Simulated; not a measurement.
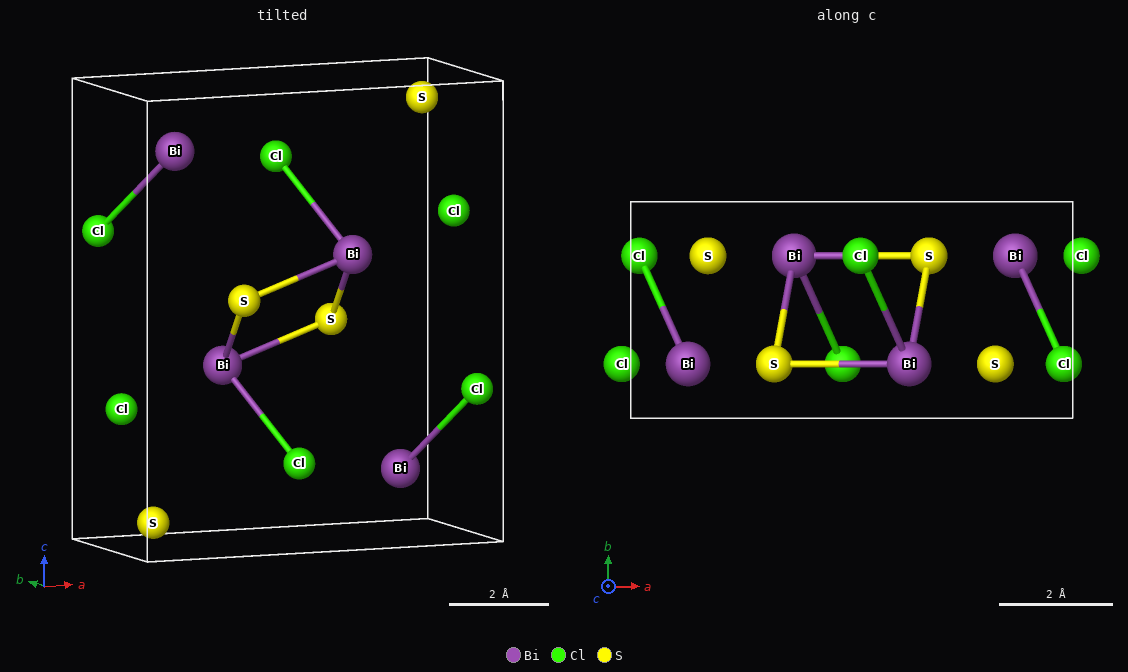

An orthographic ball-and-stick view of the structure, slightly off an axis and along the c axis. The frame is the conventional unit cell; atoms at its boundary are shown with their periodic copies. Cell: a = 7.84 Å, b = 3.84 Å, c = 9.41 Å, α = 90.00°, β = 90.00°, γ = 90.00°.

About the cell: it is a generated cell, made by putting these elements into a known structure type (the compound may or may not exist in this form), and it is unrelaxed. An electronic-structure calculation with the program was run on it.

Question: Give a description of the structure.

Answer: This is BiSCl. The atoms follow space group Pnma (No. 62); the Bravais lattice is primitive orthorhombic. One cell contains 4 Bi, 4 S, 4 Cl, 12 atoms in all. The coordination shell of Bi holds three S and two Cl in a distorted square pyramidal arrangement (about 2.5 Å to S, 2.8 Å to Cl). Cl is linked to two Bi in a bent arrangement at about 2.8 Å. S sits among three Bi in a trigonal pyramidal arrangement at about 2.5 Å. The bonds build BiSCl chains along [010].

The numbers come from an electronic-structure code, DFT, PAW plane waves, r2SCAN, using an energy cutoff of 500 eV, k-points about 0.23 Å⁻¹ apart, Fermi-Dirac smearing of 0.011 eV, no spin polarisation.

Question: Is the electronic structure metallic or gapped?

Answer: A semiconductor at this level, with a gap of 1.89 eV on the k-mesh.

Question: Predict the Bader charges.

Answer: Bi +1.50 e; S -0.84 e; Cl -0.67 e.

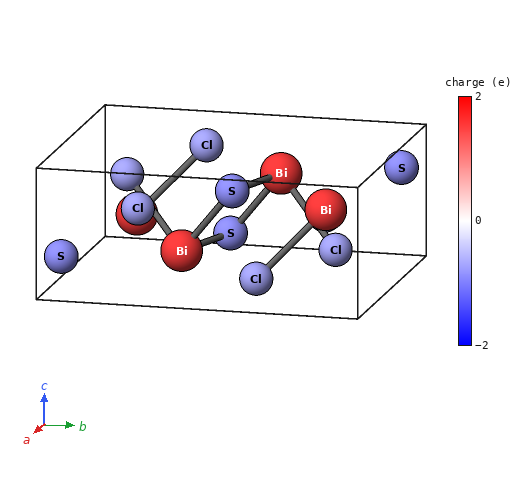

The atoms coloured by those charges. The run's cell of 12 atoms is drawn, so axes and origin can differ from the first picture.

Question: Is the structure relaxed at this level of theory?

Answer: No. The largest force is 2.63 eV/Å. The pressure is 13.7 GPa, so the cell would expand. The stress isn't hydrostatic: its largest component is 19.2 GPa in size.

Cost: the run behind this (12 atoms in its input) took 2.9 min of wall time on one thread (processor not recorded). The program was a development build.
